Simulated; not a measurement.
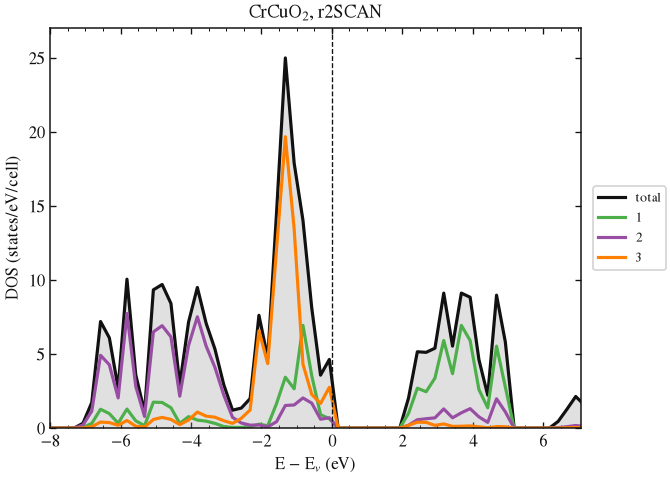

Density of states. Energies are counted from the top of the valence band. The partial curves are projected on Löwdin-orthogonalised atomic shells.

Structure: CrCuO₂, space group R-3m (No. 166), 8 atoms in the cell, a structure borrowed from another compound; a = 3.07 Å, b = 6.14 Å, c = 5.99 Å, α = 104.87°, β = 90.00°, γ = 120.00°.

DFT with r2SCAN, PAW plane waves, spin-polarised, 8×4×3 k mesh, Fermi-Dirac smearing of 0.1 eV.

**The numbered curves are projections. Which is which? The candidates: Cr 3d, Cu 3d, O 2p.**

1 is Cr 3d; 2 is O 2p; 3 is Cu 3d.

**Is there a gap at the Fermi level, and how wide?**

There is a gap; over the k points computed it is 2.08 eV.

The run kept no symmetry, so the electronic state (orbital or magnetic order) can be less symmetric than the lattice. The structure was built from a prototype or by substitution, so it need not be a known phase. The atoms aren't at rest in this cell (largest force 1.0 eV/Å), so the relaxed material can differ. The cell is at −9 GPa in this functional.

The run behind this (8 atoms in its input) needed 4.7 min of wall time on one thread (processor not recorded). The program was a development build.
